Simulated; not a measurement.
**Geometry relaxation of C (part 4 of 4)**

C (10 atoms in the cell); DFT, PBE, plane waves, PAW, spin-polarised; cutoff 420 eV, 1×1×36 k-mesh, Gaussian smearing of 0.05 eV, collinear spins. Some settings of this run were made unusual or wrong on purpose.

Geometry of the input (Å; fractional positions):
```
18.3000  0.0000  0.0000
0.0000  9.3000  0.0000
0.0000  0.0000  2.4665
C  0.2860  0.5000  0.5000
C  0.4027  0.5000  0.0000
C  0.5195  0.5000  0.5000
C  0.6362  0.5000  0.0000
C  0.7529  0.5000  0.5000
C  0.2471  0.5000  0.0000
C  0.3638  0.5000  0.5000
C  0.4805  0.5000  0.0000
C  0.5973  0.5000  0.5000
C  0.7140  0.5000  0.0000
```

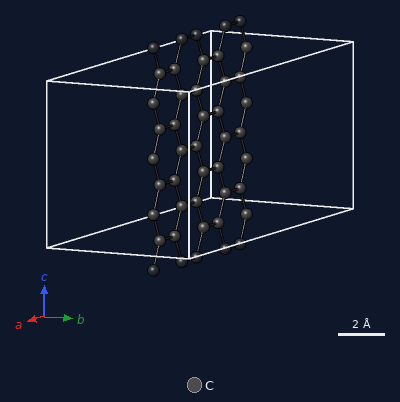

*The geometry at step 4 of the log (ball-and-stick view of the 3 repeat of the cell, with the vacuum cut short, seen slightly off an axis; neighbours outside the cell are drawn fainter).*

### Trajectory as extended XYZ (Å, eV, eV/Å), 6 frames, from step=1 to step=6
```
10
Lattice="18.3000 0.0000 0.0000 0.0000 9.3000 0.0000 0.0000 0.0000 2.4665" Properties=species:S:1:pos:R:3:forces:R:3 step=1 energy=-2503.30251 pressure_GPa=-0.41
C     5.2338    4.6500    1.2333   -3.3254   0.0000   0.0000
C     7.3699    4.6500    0.0000   -0.4776   0.0000   0.0000
C     9.5060    4.6500    1.2333   -0.3194   0.0000   0.0000
C    11.6421    4.6500    0.0000   -0.9629   0.0000   0.0000
C    13.7782    4.6500    1.2333   -2.6403   0.0000   0.0000
C     4.5218    4.6500    0.0000    2.6403   0.0000   0.0000
C     6.6579    4.6500    1.2333    0.9629   0.0000   0.0000
C     8.7940    4.6500    0.0000    0.3194   0.0000   0.0000
C    10.9301    4.6500    1.2333    0.4776   0.0000   0.0000
C    13.0662    4.6500    0.0000    3.3254   0.0000   0.0000
10
Lattice="18.3000 0.0000 0.0000 0.0000 9.3000 0.0000 0.0000 0.0000 2.4763" Properties=species:S:1:pos:R:3:forces:R:3 step=2 energy=-2503.50154 pressure_GPa=-0.23
C     5.2267    4.6500    1.2381   -1.7450   0.0000   0.0000
C     7.3686    4.6500    0.0000   -0.2535   0.0000   0.0000
C     9.5038    4.6500    1.2381   -0.1824   0.0000   0.0000
C    11.6365    4.6500    0.0000   -0.6650   0.0000   0.0000
C    13.7363    4.6500    1.2381   -1.1846   0.0000   0.0000
C     4.5637    4.6500    0.0000    1.1846   0.0000   0.0000
C     6.6635    4.6500    1.2381    0.6650   0.0000   0.0000
C     8.7962    4.6500    0.0000    0.1824   0.0000   0.0000
C    10.9314    4.6500    1.2381    0.2535   0.0000   0.0000
C    13.0733    4.6500    0.0000    1.7450   0.0000   0.0000
10
Lattice="18.3000 0.0000 0.0000 0.0000 9.3000 0.0000 0.0000 0.0000 2.4617" Properties=species:S:1:pos:R:3:forces:R:3 step=3 energy=-2503.55327 pressure_GPa=0.21
C     5.1828    4.6500    1.2309    0.3880   0.0000   0.0000
C     7.3604    4.6500    0.0000    0.0433   0.0000   0.0000
C     9.5023    4.6500    1.2309    0.1548   0.0000   0.0000
C    11.6392    4.6500    0.0000    0.3833   0.0000   0.0000
C    13.7408    4.6500    1.2309   -0.0415   0.0000   0.0000
C     4.5592    4.6500    0.0000    0.0415   0.0000   0.0000
C     6.6608    4.6500    1.2309   -0.3833   0.0000   0.0000
C     8.7977    4.6500    0.0000   -0.1548   0.0000   0.0000
C    10.9396    4.6500    1.2309   -0.0433   0.0000   0.0000
C    13.1172    4.6500    0.0000   -0.3880   0.0000   0.0000
10
Lattice="18.3000 0.0000 0.0000 0.0000 9.3000 0.0000 0.0000 0.0000 2.4778" Properties=species:S:1:pos:R:3:forces:R:3 step=4 energy=-2503.56628 pressure_GPa=-0.05
C     5.2017    4.6500    1.2389    0.0520   0.0000   0.0000
C     7.3628    4.6500    0.0000    0.0452   0.0000   0.0000
C     9.5026    4.6500    1.2389   -0.0042   0.0000   0.0000
C    11.6349    4.6500    0.0000    0.0014   0.0000   0.0000
C    13.7165    4.6500    1.2389    0.0807   0.0000   0.0000
C     4.5835    4.6500    0.0000   -0.0807   0.0000   0.0000
C     6.6651    4.6500    1.2389   -0.0014   0.0000   0.0000
C     8.7974    4.6500    0.0000    0.0042   0.0000   0.0000
C    10.9372    4.6500    1.2389   -0.0452   0.0000   0.0000
C    13.0983    4.6500    0.0000   -0.0520   0.0000   0.0000
10
Lattice="18.3000 0.0000 0.0000 0.0000 9.3000 0.0000 0.0000 0.0000 2.4749" Properties=species:S:1:pos:R:3:forces:R:3 step=5 energy=-2503.56722 pressure_GPa=-0.00
C     5.2009    4.6500    1.2375    0.0100   0.0000   0.0000
C     7.3634    4.6500    0.0000   -0.0042   0.0000   0.0000
C     9.5026    4.6500    1.2375    0.0003   0.0000   0.0000
C    11.6356    4.6500    0.0000   -0.0005   0.0000   0.0000
C    13.7204    4.6500    1.2375    0.0079   0.0000   0.0000
C     4.5796    4.6500    0.0000   -0.0079   0.0000   0.0000
C     6.6644    4.6500    1.2375    0.0005   0.0000   0.0000
C     8.7974    4.6500    0.0000   -0.0003   0.0000   0.0000
C    10.9366    4.6500    1.2375    0.0042   0.0000   0.0000
C    13.0991    4.6500    0.0000   -0.0100   0.0000   0.0000
10
Lattice="18.3000 0.0000 0.0000 0.0000 9.3000 0.0000 0.0000 0.0000 2.4749" Properties=species:S:1:pos:R:3:forces:R:3 step=6 energy=-2503.56812 pressure_GPa=0.00
C     5.2009    4.6500    1.2375    0.0101   0.0000   0.0000
C     7.3634    4.6500    0.0000   -0.0040   0.0000   0.0000
C     9.5026    4.6500    1.2375    0.0005   0.0000   0.0000
C    11.6356    4.6500    0.0000   -0.0002   0.0000   0.0000
C    13.7204    4.6500    1.2375    0.0080   0.0000   0.0000
C     4.5796    4.6500    0.0000   -0.0080   0.0000   0.0000
C     6.6644    4.6500    1.2375    0.0002   0.0000   0.0000
C     8.7974    4.6500    0.0000   -0.0005   0.0000   0.0000
C    10.9366    4.6500    1.2375    0.0040   0.0000   0.0000
C    13.0991    4.6500    0.0000   -0.0101   0.0000   0.0000
```

### Outcome

```tsv
quantity	value
outcome	converged
electrons treated	40
free energy	−2503.5681 eV
Fermi energy	−2.161 eV
gap on the k-point mesh	none (metallic)
net moment of the cell	2.50 μB
integrated absolute moment	2.79 μB
final volume	421.21 Å³
largest force (length of the vector) at the end	0.010 eV/Å
wall time	1.8 min (CPU time 6.8 min)
peak memory	1.1 GiB
```

This input holds a deliberate fault: an extremely tight threshold (`scf.convergence.dr2_threshold`). The threshold was met all the same, at the cost of more iterations.
